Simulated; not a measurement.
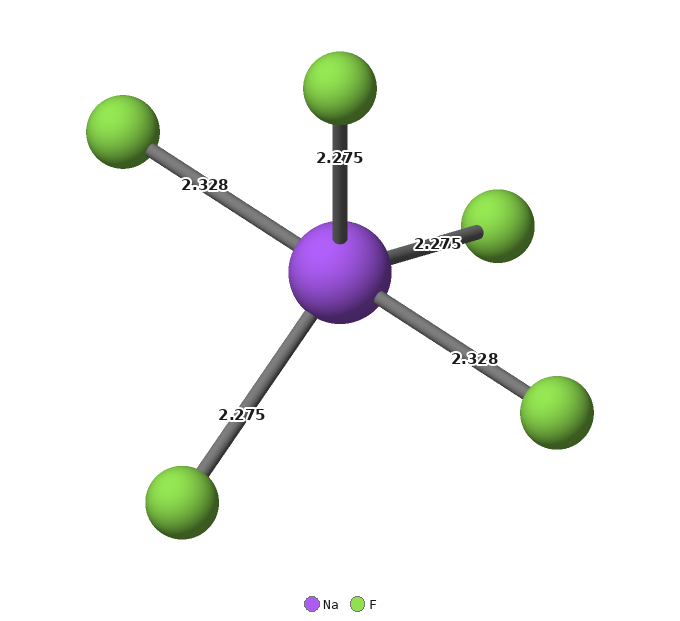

The surroundings of site Na1 (at 0.333, 0.667, 0.250) in NaF in space group P6_3/mmc, with bond lengths in Å.

Source of the atomic positions: the end point of a relaxation with DFT, PBE, plane waves, PAW; the starting structure was generated, so it need not be a known form of this composition.

```yaml
crystal:
  lattice:
    - [3.94050, 0.00000, 0.00000]
    - [-1.97025, 3.41257, 0.00000]
    - [0.00000, 0.00000, 4.65634]
  atoms:
    - { symbol: Na, position: [0.33333, 0.66667, 0.25000] }
    - { symbol: Na, position: [0.66667, 0.33333, 0.75000] }
    - { symbol: F, position: [0.66667, 0.33333, 0.25000] }
    - { symbol: F, position: [0.33333, 0.66667, 0.75000] }
```

Bond valence s = exp((R0 − d)/b), R0 fitted to published crystal structures with b = 0.37 Å; R0 in Å: Na+–F 1.649.

Calculate the bond-valence sum of Na1 from the bonds drawn.

3 × 0.184 + 2 × 0.160 = 0.87 v.u., against a formal valence of 1: underbonded (bonds long for this ion) by 0.13.

And over the whole structure?

```json
{"site": "Na1", "x, y, z": "0.333, 0.667, 0.250", "formal valence": "+1", "bond-valence sum": "0.88", "difference": "-0.12"}
{"site": "F1", "x, y, z": "0.667, 0.333, 0.250", "formal valence": "−1", "bond-valence sum": "0.88", "difference": "-0.12"}
```

These sums include all anions within 5 Å. The global instability index (root mean square of the differences over all atoms) is 0.12 v.u.: moderate strain, common in real structures. Cells relaxed with PBE tend to have slightly long bonds, which would lower such sums; a cell held at other lengths needn't follow.

Time and hardware: the PBE relaxation behind this (4 atoms in its input) needed 95 s of wall time on 2 threads (processor not recorded). The command was `dft run input.yaml --threads 2 --pin off --max-ram 2211MiB --backend cpu --events-out ev --progress --plain --runs-dir out`. The program was a development build.
